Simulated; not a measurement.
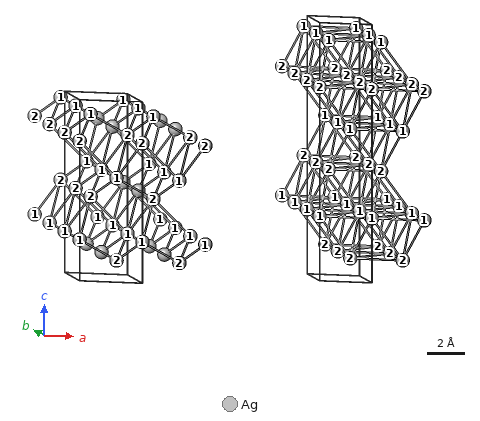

Two geometries of solid Ag (built on the grey arsenic (A7)_166 type) (coarse preliminary run), drawn at one scale. One is the start of a relaxation, the other its converged end. Style: ball-and-stick. Shown: the conventional cell (3 times the calculation's cell), repeated 2 × 3 × 1 with one cell outlined, slightly off an axis. Lengths and directions refer to the drawn axes.

Theory: DFT PBE, scalar-relativistic, plane waves, PAW. Set-up: plane-wave cutoff 420 eV; k-point mesh 6 × 6 × 6; occupations gaussian; smearing width 0.1 eV; no spin polarisation; cell and atoms relaxed; force threshold 0.04 eV/Å; at most 70 steps.

> Which one is relaxed?

The right one is the relaxed one. Case: grey arsenic (A7) type (R-3m, No. 166). The energy falls by 1.750 eV per cell of the calculation in 13 accepted moves (18 points after the start). Largest force component: 4.5 eV/Å at the start, 0.00014 eV/Å at the end. Pressure: 26.86 GPa at the start and 0.02 GPa at the end. The line search rejected the trial steps at points 7, 14 of the run, counted from 0. At 3 points the geometry stayed and the basis and grid were re-selected for the new cell (energy shift of 89.3 meV per cell of the calculation at most each time). The largest moves relative to the cell, 0.32 Å, are those of Ag1 and Ag2. Ag2 goes along −c. The volume changes by −1.1 %, with a = b 3.562 → 2.968 Å (−16.7 %), c 9.909 → 14.125 Å (+42.6 %). Near-neighbour distances that change, for instance: Ag1–Ag1 3.562 → 2.968 Å, Ag1–Ag2 2.384 → 2.912 Å, Ag1–Ag2 (another image) 2.937 → 2.912 Å. Among the angles between lasting bonds that change: Ag2–Ag1–Ag2 96.7° → 61.3°, Ag2–Ag1–Ag2 93.4° → 118.7°, Ag2–Ag1–Ag2 164.8° → 180.0°. The space group, which depends on the tolerance, stays R-3m (No. 166).

Run time: the PBE cell relaxation behind this (2 atoms in its input) took 32 s of wall time on one thread (processor not recorded). The program was a development build.
